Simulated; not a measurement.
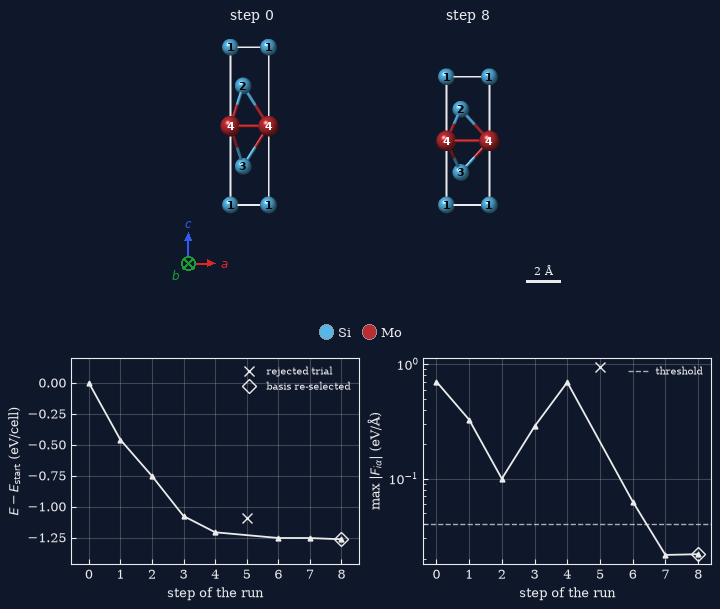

First and last geometry of a relaxation of crystalline Si3Mo (a generated structure, set up in P-6m2) (coarse preliminary run), with the history of the run. The picture is a ball-and-stick view of the cell of the calculation, seen along the b axis.

The calculation used DFT PBE, scalar-relativistic, plane waves, PAW.

Input file:
```yaml
crystal:
  lattice:
    - [2.64519236, 0.0, 0.0]
    - [-1.32259618, 2.29080379, 0.0]
    - [0.0, 0.0, 9.50304951]
  atoms:
    - { symbol: Si, position: [0.0, 0.0, 0.0] }
    - { symbol: Si, position: [0.33333333, 0.66666667, 0.7547884] }
    - { symbol: Si, position: [0.33333333, 0.66666667, 0.2452116] }
    - { symbol: Mo, position: [0.0, 0.0, 0.5] }
basis:
  ecutwfc: 420
kpoints:
  mp_grid: { grid: [6, 6, 2] }
hamiltonian:
  xc: pbe
scf:
  occupations: { method: gaussian, width: 0.1 }
  lower_state_search: "off"
output:
  forces: true
  stress: true
  eigenvalues: true
relax:
  adjacent_minimum: "off"
  f_tol: 0.04
  max_steps: 70
  cell: { stress_tol: 0.4 }
```

Command:
```bash
dft run input.yaml --threads 1 --pin off --max-ram 2560MiB --backend cpu --events-out ev --progress --plain --runs-dir out
```

Question: Read the history and describe the run.

Answer: It converged. After 6 accepted moves (8 points after the start) the energy has fallen by 1.264 eV per cell of the calculation. The largest force component goes from 0.7 to 0.022 eV/Å. The pressure goes from 2.56 to 0.00 GPa. The line search rejected the trial step at point 5 of the run, counted from 0. At 1 point the geometry stayed and the basis and grid were re-selected for the new cell (energy shift of 10.1 meV per cell of the calculation at most each time). The largest moves relative to the cell, 0.064 Å, are those of Si2 and Si3. Si2 goes along −c. Mo stays in place. The drawn cell changes as follows: a = b 2.645 → 2.987 Å (+12.9 %), c 9.503 → 7.721 Å (−18.8 %); the volume changes by +3.6 %. Near-neighbour distances that change, for instance: Mo4–Mo4 2.645 → 2.987 Å, Si1–Si1 2.645 → 2.987 Å, Si2–Mo4 2.863 → 2.568 Å. Bond angles that change, for instance: Mo4–Si2–Mo4 55.0° → 71.1°. The space group stays P-6m2 (No. 187).

Limits of the set-up: the k-point mesh may be coarse for a cell with partly filled bands.

Timing: the PBE cell relaxation behind this (4 atoms in its input) needed 20 s (wall time) on one thread of Intel Xeon at 2.7 GHz, with a peak memory of 0.35 GiB. The host was shared, so the time is rough. The program was a development build.
